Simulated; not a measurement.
```
CELL_PARAMETERS angstrom
4.03573 0.00000 0.00000
-2.01786 3.49504 0.00000
0.00000 0.00000 20.06075
ATOMIC_POSITIONS crystal
Na 0.33333 0.66667 0.16667
Na 0.00000 0.00000 0.50000
Na 0.66667 0.33333 0.83333
Gd 0.00000 0.00000 0.00000
Gd 0.66667 0.33333 0.33333
Gd 0.33333 0.66667 0.66667
S 0.00000 0.00000 0.25713
S 0.66667 0.33333 0.59047
S 0.33333 0.66667 0.92380
S 0.66667 0.33333 0.07620
S 0.33333 0.66667 0.40953
S 0.00000 0.00000 0.74287
```

Space group R-3m; a generated structure, not necessarily the stable one; built by placing these elements on a known structure type; Hubbard U of 4 eV on Gd f only; spin-polarised.

Theory: DFT PBE+U, scalar-relativistic, plane waves, PAW.

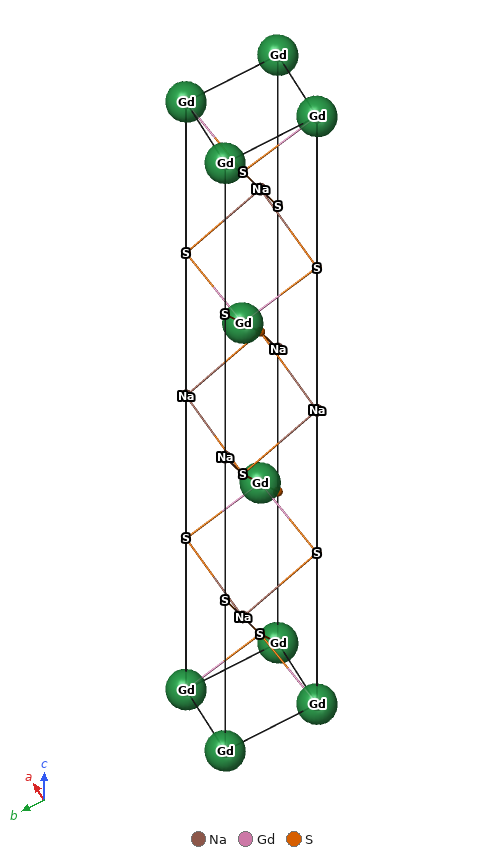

NaGdS2. Isosurface of the spin density (up minus down) at +2 e/Å³ (green), seen at an oblique angle. Sticks mark near contacts.

Question: Describe the spin distribution.

Answer: The spin density sits on Gd: +7.0 μB (×3) in one cell of 12 atoms: parallel moments, as they must be, since the calculation's own cell holds one magnetic site. The cell of the calculation (4 atoms) carries 7.0 μB of net spin moment.

Time and hardware: the PBE+U cell relaxation behind this (4 atoms in its input) took 19 s of wall time on 8 threads of Arm Neoverse V2, with a peak memory of 0.9 GiB. The command was `dft run input.yaml --threads 8 --pin off --max-ram 14336MiB --backend cpu --events-out ev --progress --plain --runs-dir out`. The host was shared, and the program was a development build.
